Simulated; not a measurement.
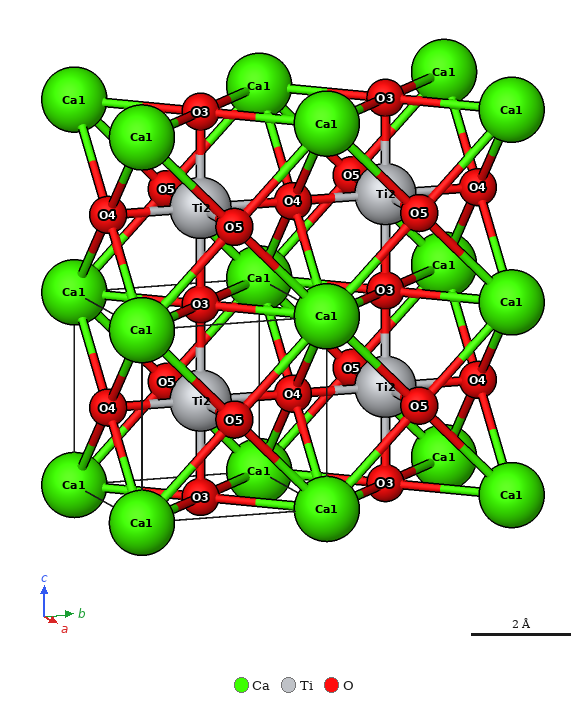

Fig. 1: The input geometry (ball-and-stick view of the cell of the calculation, repeated 1 × 2 × 2, seen slightly off an axis; atoms are numbered from 1 in the order of the input). An atom can appear more than once, as a periodic image.

Run report: CaTiO3, band-structure calculation (part 1 of 2)

CaTiO3 (Pm-3m, 5 atoms in the cell), computed with DFT, HSE06, plane waves, PAW, no spin polarisation (unnamed code).

The structure was built on a prototype by a generator; it need not be a known phase. The geometry comes from this level: r2SCAN (a point of a series of strains). It belongs to a series of runs on one base structure; here: hydrostatic strain +4.0%. Figures and captions count atoms from 1; the log counts them from 0 in places.

**The program's output**
```
Warning: output.stress: scf.convergence.dr2_threshold = 1e-7 eV (the SCF's general default) is looser than the 5e-10 eV advised for a printed stress (1e-10 eV for each atom of the cell: 5). What an SCF threshold leaves in a stress goes as its square root, and in the free energy as the threshold itself, and one threshold admits the most on a small cell: of the crystals measured, under no hybrid functional and no lock of the moments, on runs that ended without the residual-converged pass, on stresses that held no estimate of that error, the worst erred by over 100 MPa in a component at 1e-7 eV an atom and by under 5 at 1e-10. Set scf.convergence.dr2_threshold to 5e-10 eV or tighter. The threshold is an SCF's pass mark: one that does not reach it within its budget of iterations ends unconverged, or closes short of it on a stop that the run arms, and scf.convergence.dr2_threshold's page says what that costs each kind of run
Warning: output.stress: scf.exx.energy_threshold = 1e-6 eV is looser than the 5e-8 eV advised for a stress under a hybrid functional (1e-8 eV for each atom of the cell: 5). Every SCF of the exchange loop can meet its threshold on dr2 while the loop round them stops early: no threshold on dr2 bounds what that leaves in the stress. Set scf.exx.energy_threshold to 5e-8 eV or tighter. The threshold is the loop's pass mark: a loop that does not reach it within its budget of cycles ends unconverged, and scf.exx.energy_threshold's page has the law
scf.n_extra_bands = 5 over 20 filled bands (N_el = 40.0): the run solves 25 bands
Engine: dft, x86_64-unknown-linux-gnu
Pseudopotentials: kind: paw
Pseudopotential: Ca, paw, valence charge 10, recommended cutoff 420 eV (normal), Ca.paw
Pseudopotential: Ti, paw, valence charge 12, recommended cutoff 420 eV (normal), Ti.paw
Pseudopotential: O, paw, valence charge 6, recommended cutoff 420 eV (normal), O.paw
Functional definition: HSE06
  parameter a = 0.25
  parameter omega = 0.11/bohr
  exchange = pbe_x - a*pbe_x_sr(omega) + a*exact_x_sr(omega)
  correlation = pbe_c
davidson cushion auto → on  (no smearing: the cushion is to keep the highest requested band from converging to the state above it; pin scf.eigensolver.cushion to override)
Crystal: 5 atoms, lattice volume = 64.293 Å³
Basis set: ecut = 420 eV, 1237 PW (Γ), exchange–correlation on 54×54×54 points (8 copies of the dense FFT grid, shifted against one another)
Bands: 25, of which v1, the nominal top of the filled ones, is band 20 counted from 1 (19 counted from 0)
Symmetry: 48 space group operations
Space group: Pm-3m (ITA 221), of the structure as read, at distance tolerance 4.0e-5 Å
k-points: 10 of 64
Non-local potential: Ca, projectors of the file, l = 0: 3, l = 1: 2, l = 2: 2
Non-local potential: Ti, projectors of the file, l = 0: 3, l = 1: 2, l = 2: 3, l = 3: 1
Non-local potential: O, projectors of the file, l = 0: 2, l = 1: 2, l = 2: 1
PAW form: soft (Blöchl's): semilocal exchange-correlation on the pseudo side does not see the compensation charge
PAW frozen core: Ca, regenerated for the run's functional, and the local potential with it (the file was generated under x = pbe(κ = 0.804, μ = 0.2195149727645171), c = pbe(β = 0.06672455060314922))
PAW frozen core: Ti, regenerated for the run's functional, and the local potential with it (the file was generated under x = pbe(κ = 0.804, μ = 0.2195149727645171), c = pbe(β = 0.06672455060314922))
PAW frozen core: O, regenerated for the run's functional, and the local potential with it (the file was generated under x = pbe(κ = 0.804, μ = 0.2195149727645171), c = pbe(β = 0.06672455060314922))
PAW one-centre angular grid: Ca, 110 points (default); XC on 64 Gauss nodes
PAW one-centre angular grid: Ti, 590 points (default); XC on 64 Gauss nodes
PAW one-centre angular grid: O, 110 points (default); XC on 96 Gauss nodes
Initial density: superposition of atomic densities (neutral atoms: chi_scale 0, normalization atom), corrected by the library's trained network
Initial wavefunctions: pseudopotential atomic-orbital guess
Functional: x = pbe(κ = 0.804, μ = 0.2195149727645171), c = pbe(β = 0.06672455060314922), warm-up for x = pbe(κ = 0.804, μ = 0.2195149727645171) + 0.25 (exact − pbe) at short range (hse, ω = 0.20786987370883472 Å⁻¹), c = pbe(β = 0.06672455060314922); HSE06 as pw.x's `hse` composes it (authors' and Libxc's form: `xc: wpbeh`)
SCF iter   1: F=—  HF=-6026.546458 eV  |F-HF|=—  |Δ(HF+E_count)|=         —  Δρ=1.46e-3  dr2=4.92e-4  ethr=1.77e-3  ⟨swp⟩=9.2  Hψ=1169  notcnv=0
preconditioner: auto → none  [insulator: Δε(μ)=1.691 eV  Ē_g=12.722 eV  n_scr=18 (ndim 8)  ℏωp=25.4 eV  f_vac=0.006]
SCF iter   2: F=—  HF=-6026.547922 eV  |F-HF|=—  |Δ(HF+E_count)|=   1.46e-3  Δρ=9.27e-4  dr2=3.32e-4  ethr=1.23e-6  ⟨swp⟩=7.0  Hψ=1033  notcnv=0  defer=6
SCF iter   3: F=-6026.547911 eV  HF=-6026.547999 eV  |F-HF|=8.80e-5  |Δ(HF+E_count)|=   7.73e-5  Δρ=6.37e-4  dr2=2.02e-4  ethr=8.31e-7  ⟨swp⟩=4.6  Hψ=708  notcnv=0  defer=3
SCF 1 stopped early in 3 iterations: F = -6026.547911 eV  dr2 = 2.02e-4
  greatest PAW one-centre occupation: 0.999 electrons in one spin orbital (limit 2), on the Ti atom at site 1 (counted from 0), in its partial waves of l = 0
Initial density: handed on by an earlier stage of this run
Initial wavefunctions: those handed on with the density
Functional: x = pbe(κ = 0.804, μ = 0.2195149727645171) + 0.25 (exact − pbe) at short range (hse, ω = 0.20786987370883472 Å⁻¹), c = pbe(β = 0.06672455060314922); HSE06 as pw.x's `hse` composes it (authors' and Libxc's form: `xc: wpbeh`)
Exchange kernel: α = 0.2500, screened, ω = 0.2079 Å⁻¹, Wigner–Seitz truncation, v(0) = 1034.9520 eV·Å³, q-mesh 4×4×4, nearest image of the exchange supercell L = 16.02 Å, pair-density grid 20×20×20, without the augmentation charges, whose exchange is taken in its separable form by FFT convolution over the k-point mesh (sized by the pseudopotential files, 27×27×27 at the most), smooth part of the exact exchange by density-matrix convolution in up to 2.17 GiB of GPU memory as planned if the GPU has room (build and FFT work areas not counted)
Frozen-core exchange: fock
SCF iter   1: F=—  HF=-6026.414056 eV  |F-HF|=—  |Δ(HF+E_count)|=         —  Δρ=2.75e-2  dr2=7.42e-1  ethr=5.05e-6  ⟨swp⟩=8.1  Hψ=1343  notcnv=0
preconditioner: auto → none  [insulator: Δε(μ)=3.973 eV  Ē_g=15.654 eV  n_scr=18 (ndim 8)  ℏωp=25.4 eV  f_vac=0.005]
SCF iter   2: F=—  HF=-6026.349256 eV  |F-HF|=—  |Δ(HF+E_count)|=   6.48e-2  Δρ=3.03e-2  dr2=6.39e-1  ethr=5.05e-6  ⟨swp⟩=6.9  Hψ=1187  notcnv=0  defer=5
SCF iter   3: F=—  HF=-6026.222160 eV  |F-HF|=—  |Δ(HF+E_count)|=   1.27e-1  Δρ=4.19e-3  dr2=1.54e-2  ethr=5.05e-6  ⟨swp⟩=5.8  Hψ=1045  notcnv=0
SCF iter   4: F=—  HF=-6026.252632 eV  |F-HF|=—  |Δ(HF+E_count)|=   3.05e-2  Δρ=2.69e-3  dr2=6.75e-3  ethr=5.05e-6  ⟨swp⟩=4.6  Hψ=855  notcnv=0
iter 5 solved again at ethr=3.17e-7 eV; its pass at ethr=5.05e-6 eV (dr2=1.27e-4 eV) is discarded
SCF iter   5: F=—  HF=-6026.250948 eV  |F-HF|=—  |Δ(HF+E_count)|=   1.68e-3  Δρ=7.18e-4  dr2=1.57e-4  ethr=3.17e-7  ⟨swp⟩=2.4  Hψ=1281  notcnv=0
SCF iter   6: F=—  HF=-6026.251393 eV  |F-HF|=—  |Δ(HF+E_count)|=   4.46e-4  Δρ=3.24e-4  dr2=5.01e-5  ethr=3.17e-7  ⟨swp⟩=4.4  Hψ=783  notcnv=0
SCF iter   7: F=-6026.251378 eV  HF=-6026.251378 eV  |F-HF|=1.62e-9  |Δ(HF+E_count)|=   1.55e-5  Δρ=3.62e-5  dr2=1.13e-6  ethr=1.23e-7  ⟨swp⟩=4.2  Hψ=674  notcnv=0
SCF 2 stopped early in 7 iterations: F = -6026.251378 eV  dr2 = 1.13e-6
hybrid outer 1: dexx = +3.735e-2 eV, tail = 1.16e-4 eV
Exchange kernel: α = 0.2500, screened, ω = 0.2079 Å⁻¹, Wigner–Seitz truncation, v(0) = 1034.9520 eV·Å³, q-mesh 4×4×4, nearest image of the exchange supercell L = 16.02 Å, pair-density grid 20×20×20, without the augmentation charges, whose exchange is taken in its separable form by FFT convolution over the k-point mesh (sized by the pseudopotential files, 27×27×27 at the most), smooth part of the exact exchange by density-matrix convolution in up to 2.17 GiB of GPU memory as planned if the GPU has room (build and FFT work areas not counted)
Frozen-core exchange: fock
SCF iter   1: F=—  HF=-6026.250505 eV  |F-HF|=—  |Δ(HF+E_count)|=         —  Δρ=1.22e-4  dr2=5.33e-6  ethr=1.45e-6  ⟨swp⟩=3.7  Hψ=617  notcnv=0
preconditioner: auto → none  [insulator: Δε(μ)=3.099 eV  Ē_g=15.007 eV  n_scr=18 (ndim 8)  ℏωp=25.4 eV  f_vac=0.007]
SCF iter   2: F=—  HF=-6026.250505 eV  |F-HF|=—  |Δ(HF+E_count)|=   1.17e-7  Δρ=3.77e-5  dr2=8.10e-7  ethr=1.16e-8  ⟨swp⟩=4.6  Hψ=796  notcnv=0  defer=1
SCF iter   3: F=—  HF=-6026.250508 eV  |F-HF|=—  |Δ(HF+E_count)|=   2.86e-6  Δρ=2.09e-5  dr2=1.36e-7  ethr=1.30e-9  ⟨swp⟩=5.1  Hψ=787  notcnv=0  defer=6
SCF iter   4: F=-6026.250508 eV  HF=-6026.250508 eV  |F-HF|=2.68e-9  |Δ(HF+E_count)|=   4.61e-8  Δρ=3.46e-6  dr2=4.98e-9  ethr=3.13e-10  ⟨swp⟩=4.2  Hψ=681  notcnv=0
SCF 3 converged in 4 iterations: F = -6026.250508 eV  dr2 = 4.98e-9
  Residual-converged pass: ⟨swp⟩=3.0  Hψ=585  notcnv=0  max |occ|·‖R‖ = 2.4e-6 eV (tolerance 2.4e-6 eV)  dr2=5.17e-9  dr2_onsite=1.56e-9  max |Δocc| = 0.0e0
hybrid outer 2: dexx = +2.591e-6 eV, tail = 8.09e-8 eV, Δε = 3.44e-3 eV (about 9.75e-5 eV left of the loop's levels)
Exchange kernel: α = 0.2500, screened, ω = 0.2079 Å⁻¹, Wigner–Seitz truncation, v(0) = 1034.9520 eV·Å³, q-mesh 4×4×4, nearest image of the exchange supercell L = 16.02 Å, pair-density grid 20×20×20, without the augmentation charges, whose exchange is taken in its separable form by FFT convolution over the k-point mesh (sized by the pseudopotential files, 27×27×27 at the most), smooth part of the exact exchange by density-matrix convolution in up to 2.17 GiB of GPU memory as planned if the GPU has room (build and FFT work areas not counted)
Frozen-core exchange: fock
SCF iter   1: F=—  HF=-6026.250507 eV  |F-HF|=—  |Δ(HF+E_count)|=         —  Δρ=5.15e-6  dr2=1.51e-8  ethr=1.01e-9  ⟨swp⟩=5.7  Hψ=652  notcnv=0
preconditioner: auto → none  [insulator: Δε(μ)=3.098 eV  Ē_g=15.005 eV  n_scr=18 (ndim 8)  ℏωp=25.4 eV  f_vac=0.007]
SCF iter   2: F=-6026.250507 eV  HF=-6026.250507 eV  |F-HF|=1.63e-9  |Δ(HF+E_count)|=   4.63e-9  Δρ=2.00e-6  dr2=2.28e-9  ethr=3.73e-11  ⟨swp⟩=4.2  Hψ=752  notcnv=0
SCF 4 converged in 2 iterations: F = -6026.250507 eV  dr2 = 2.28e-9
  Residual-converged pass: ⟨swp⟩=2.6  Hψ=490  notcnv=0  max |occ|·‖R‖ = 2.4e-6 eV (tolerance 2.4e-6 eV)  dr2=2.30e-9  dr2_onsite=2.44e-10  max |Δocc| = 0.0e0
```

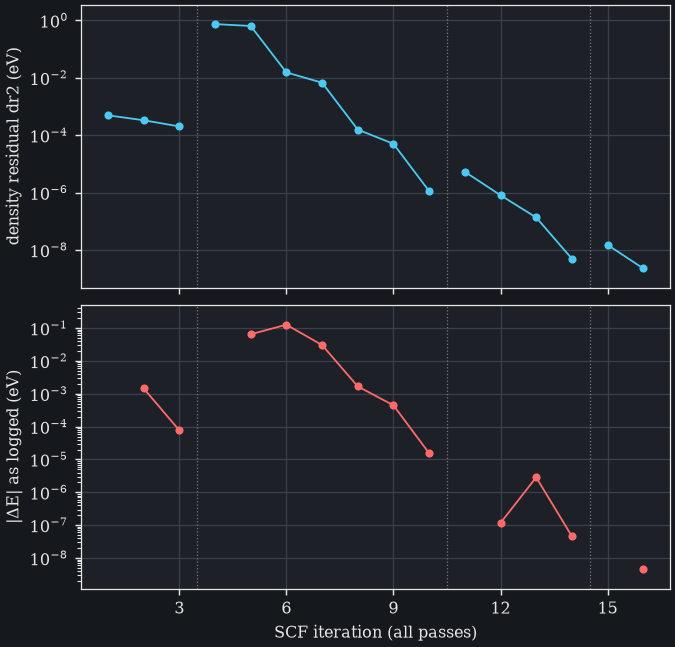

Fig. 2: Convergence of the self-consistent field: density residual dr2 and size of the energy change against the SCF iteration. The run starts with a semilocal functional; after that each stretch between dotted lines is one SCF of the hybrid functional between two exact rebuilds of the exchange operator by the outer loop. Early passes are stopped at a loose threshold. The passes take 3, 7, 4 and 2 iterations.

```
hybrid outer 3: dexx = +3.812e-9 eV, tail = 5.09e-9 eV, Δε = 3.03e-4 eV (about 8.75e-5 eV left of the loop's levels), ΔF = 8.57e-27 eV/Å (tail inf)
the search or the solves at the SCF's close seem to have found levels that the self-consistency loop had missed (the run counts 2). By its estimate they hold under 1e-12 electrons; where the run keeps them, the occupations were computed again with them
NSCF: frozen V_eff on 5 k-points
hybrid SCF converged: 3 outer / 13 inner (+3 warm-up), last move |dexx| = 3.81e-9 eV, tail = 5.09e-9 eV
Stability not checked: this state was not tested for a lower state beside it, because the functional holds exact exchange (a hybrid, or Hartree-Fock), whose exchange loop this test does not read (fock_operator; see scf.lower_state_search)
Free energy (F): -6026.250507 eV
Frozen-core exchange: fock
Harris-Foulkes:  -6026.250507 eV  (|F-HF|=1.63e-9)
Internal energy: -6026.250507 eV  (E = F + TS)
E sigma→0 (E₀):  -6026.250507 eV
Fermi energy:    6.977792 eV
--- Per-component energies (eV) ---
  E_band       = -427.070171
  E_kinetic    = 1069.932147
  E_local      = -2589.304636  (includes V_loc(G=0)·N_el)
  E_nonlocal   = 201.093453
  E_hartree    = 942.603576
  E_xc         = -366.760596
  E_vxc        = -458.951455  (∫ρ·V_xc dr)
  E_exx        = -125.735845  (= α·E_x^exact, valence–valence)
  E_paw        = -2339.345157  (= ΣΔE_a)
  E_vpaw       = -283.581540  (= ΣTr[D̂ρ^β])
  E_aug_tail   = 0.007229  (compensation charges beyond the density's cutoff)
  E_ewald      = -2818.336536
  E_core_change = -0.404143  (= ΣΔE_core)
  E_smearing   = -0.000000  (= −TS)
  E_closure    = 0.000001  (closes the sum)
  Σ components = -6026.250507   (vs F -6026.250507, Δ=0.00e0)
--- Forces (eV/Å), atoms counted from 1 ---
  atom   1  Ca     0.00000000     0.00000000     0.00000000
  atom   2  Ti     0.00000000    -0.00000000    -0.00000000
  atom   3  O     -0.00000000    -0.00000000     0.00000000
  atom   4  O     -0.00000000    -0.00000000     0.00000000
  atom   5  O     -0.00000000     0.00000000     0.00000000
  max |Σ_I F_I| component: 8.85e-27 eV/Å
--- Stress (GPa, compression-positive) ---
      -19.083297       0.000000       0.000000
       -0.000000     -19.083297       0.000000
        0.000000       0.000000     -19.083297
  P = ⅓ Tr σ = -19.0833 GPa (-190.833 kbar)
--- Band table (eV; the first three rows and the last of 10) ---
  k-point 0: bands = ["-54.2498", "-35.3820", "-28.7968", "-28.7968", "-28.7968", "-14.8465", "-14.8465", "-14.8465", "-11.9229", "-10.8963", "-10.8963", "3.7039", "3.7039", "3.7039", "5.8684", "5.8684", "5.8684", "6.4495", "6.4495", "6.4495", "10.0754", "10.0754", "10.0754", "12.0468", "12.0468"]
```

Timing: the HSE06 single point behind this (5 atoms in its input) took 20 s (wall time) on one NVIDIA H100 GPU, with 2 threads of AMD EPYC 7R13 (Zen 3). The host was shared, and the unnamed code was a development build.
